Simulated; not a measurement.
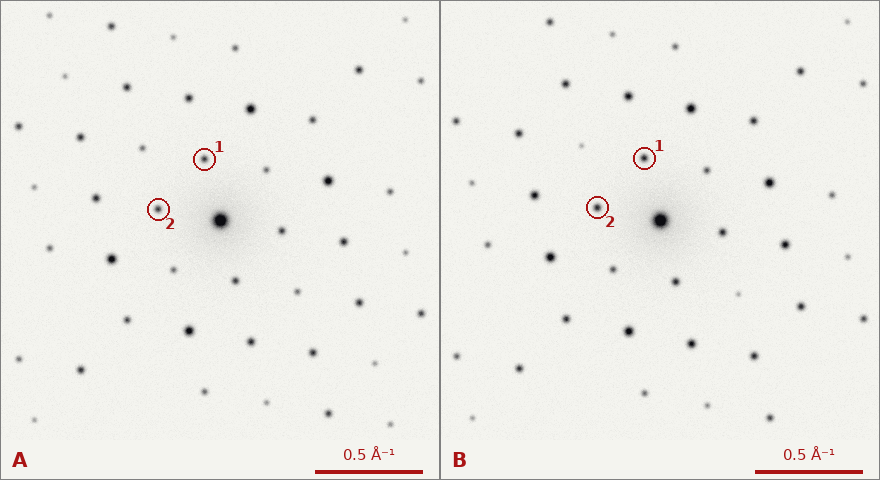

Kinematic electron diffraction patterns (300 kV, B = 0.5 Å², same scale) along [1-10] of the run's own cell, for the start and the end of one relaxation of PaBr4 with DFT, PAW plane waves, r2scan. k mesh 6×6×6. The start is a generated model structure, and the relaxation ends in the nearest stationary point of its symmetry, not necessarily the ground state. Spot 1 is -1 -1 2 and spot 2 is -1 -1 0 in both.

Start structure:

```
CELL_PARAMETERS angstrom
-4.43609 4.43609 3.96161
4.43609 -4.43609 3.96161
4.43609 4.43609 -3.96161
ATOMIC_POSITIONS crystal
Br 0.35200 0.79500 0.55700
Br 0.79500 0.73800 0.44300
Br 0.73800 0.79500 0.94300
Br 0.79500 0.35200 0.05700
Br 0.64800 0.20500 0.44300
Br 0.20500 0.64800 0.94300
Br 0.26200 0.20500 0.05700
Br 0.20500 0.26200 0.55700
Pa 0.12500 0.87500 0.25000
Pa 0.87500 0.12500 0.75000
```

Question: Which pattern belongs to the start structure, and which to the relaxed one?

Answer: B is the start: its cell gives d(1) = 3.350 Å, d(2) = 3.350 Å and an angle of 64.5°. A is the relaxed structure, with d(1) = 3.403 Å (+1.6 %), d(2) = 3.403 Å (+1.6 %) and 65.7°.

Question: Name reflections whose intensity changes strongly on relaxation.

Answer: 0 0 4 goes from 31 to 17 % of the strongest spot; 0 0 2 goes from 13 to 7.2 % of the strongest spot.

Question: Summarise the relaxation behind the change.

Answer: The volume changed by +2.2 % to 31.88 Å³ an atom; with the mean shift removed, the atoms moved by up to 0.07 Å relative to the cell; the space group stayed I4_1/amd (No. 141); the free energy fell by 5.3 meV an atom. Relaxed cell: a = 7.467 Å, b = 7.467 Å, c = 7.467 Å, α = 107.11°, β = 107.11°, γ = 114.30°.

Time and hardware: the run behind this (10 atoms in its input) took 6.5 min (wall time) on 2 threads of Arm Neoverse V1. Command: `dft run input.yaml --threads 2 --pin off --max-ram 3584MiB --backend cpu --events-out ev --progress --plain --runs-dir out`. The host was shared with other jobs. The program was a development build.
